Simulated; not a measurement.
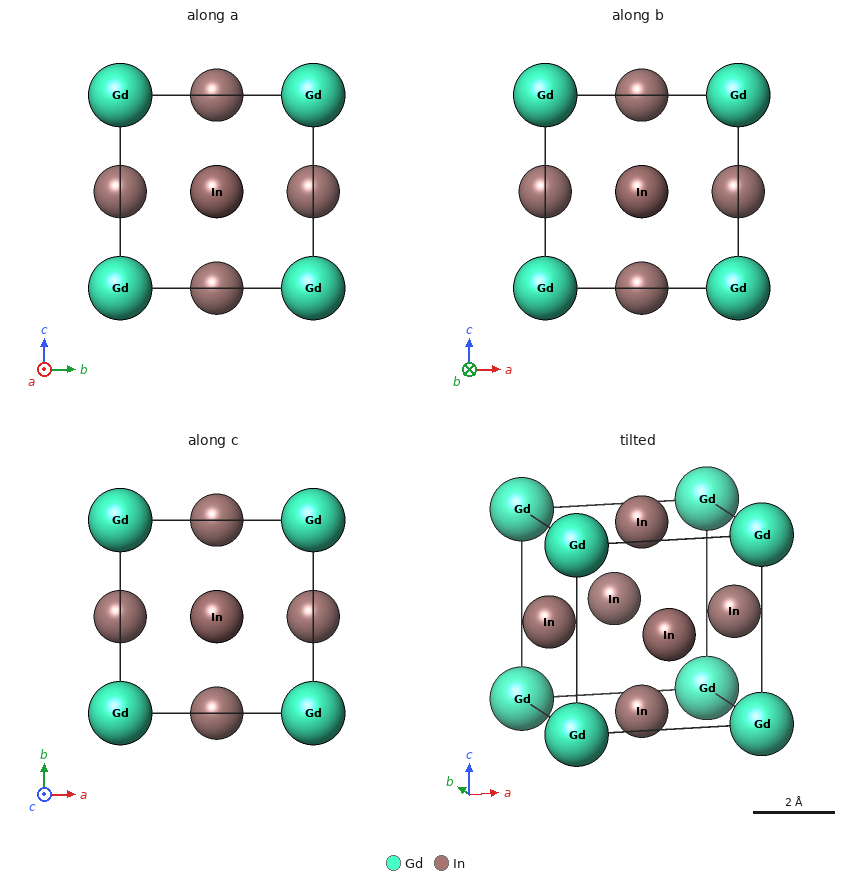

The image is a spheres-only drawing of a crystal, viewed along the a axis, along the b axis, along the c axis and slightly off an axis. Lines trace the edges of the conventional unit cell.

Lattice parameters: a = 4.7787 Å, b = 4.7787 Å, c = 4.7787 Å, α = 90.000°, β = 90.000°, γ = 90.000°.

> Give the structure in the form of a CIF with its space group and independent sites.

```cif
data_structure
_symmetry_space_group_name_H-M 'P m -3 m'
_symmetry_Int_Tables_number 221
_cell_length_a 4.7787
_cell_length_b 4.7787
_cell_length_c 4.7787
_cell_angle_alpha 90.000
_cell_angle_beta 90.000
_cell_angle_gamma 90.000
_cell_volume 109.13
loop_
_atom_site_label
_atom_site_type_symbol
_atom_site_symmetry_multiplicity
_atom_site_Wyckoff_symbol
_atom_site_fract_x
_atom_site_fract_y
_atom_site_fract_z
_atom_site_occupancy
Gd1 Gd 1 a 0.0000 0.0000 0.0000 1
In1 In 3 c 0.0000 0.5000 0.5000 1
```

The structure was taken from a structure type filled with these elements by a generator (whether the compound takes this form wasn't checked). The cell was then strained or its atoms displaced on purpose. It was relaxed at fixed volume with DFT PBE+U, scalar-relativistic, plane waves, PAW.

The PBE+U fixed-volume relaxation behind this (8 atoms in its input) took 52 s of wall time on 2 threads of Arm Neoverse V2, with a peak memory of 1.1 GiB. Command: `dft run input.yaml --threads 2 --pin off --max-ram 2662MiB --backend cpu --events-out ev --progress --plain --runs-dir out`. The host was shared, so the time is rough. The program was a development build.
